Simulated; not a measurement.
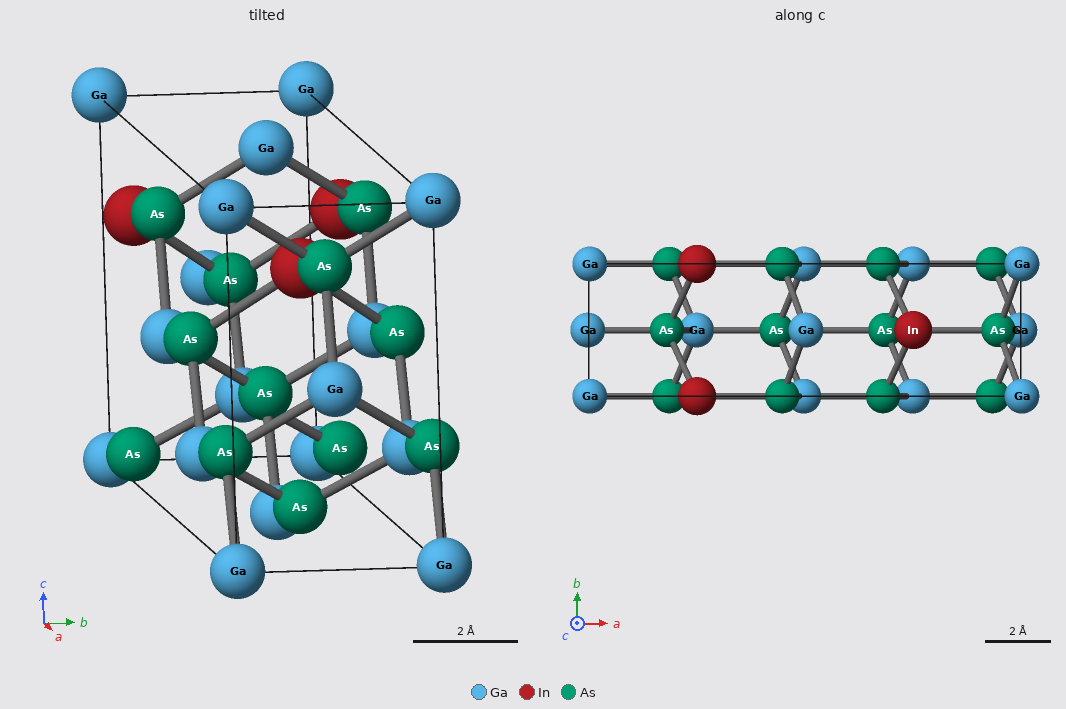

This ball-and-stick model is shown slightly off an axis and along the c axis. The edges of the conventional unit cell are marked.

InGa$_{3}$As$_{4}$, space group Cm (No. 8), a = 13.547 Å, b = 4.083 Å, c = 7.085 Å, α = 90.00°, β = 99.96°, γ = 90.00°. Its origin is a structure type filled with these elements by a generator (whether the compound takes this form wasn't checked). Earlier steps of the study, as a rule a relaxation of our own, may have changed the cell and positions, so they can lie some per cent off the listed ones. An electronic-structure calculation with the program was run on it.

This one geometry was computed with an electronic-structure code (DFT, plane waves, PAW) at three levels of theory: PBE, r2SCAN and HSE06. It was relaxed beforehand with r2SCAN.

Q: Which level gives the highest pressure at this volume, and what does that say about its equilibrium volume?

A: Highest: PBE (2.5 GPa), which points to the largest equilibrium volume. Lowest, with the smallest volume: r2SCAN (0.0 GPa) and HSE06 (0.3 GPa). Levels within 0.5 GPa of each other can't be told apart.

Q: How does the band gap change with the level of theory?

A: PBE: a gap of 0.05 eV, direct; r2SCAN: a gap of 0.49 eV, direct; HSE06: a gap of 0.88 eV, direct.

Q: Collect the results in a table.

A:
| level | cutoff (eV) | k-mesh of the run's cell | gap (eV) | pressure (GPa) |
| --- | --- | --- | --- | --- |
| PBE | 420 | 6×6×4 | 0.05 | 2.5 |
| r2SCAN | 500 | 6×6×4 | 0.49 | 0.0 |
| HSE06 | 420 | 4×4×2 | 0.88 | 0.3 |

Gaps are taken on the k-mesh, the band path or extra points of each run.

Wall times with 8 atoms in the input: PBE band structure, 28 s; r2SCAN single point, 35 s; HSE06 single point, 3.7 min. They ran on 4 threads of Arm Neoverse V2. Launch command: `dft run input.yaml --threads 4 --pin off --max-ram 6451MiB --backend cpu --events-out ev --progress --plain --runs-dir out`. The times give a sense of scale, and aren't a controlled comparison. The hosts were shared, and the program was a development build.
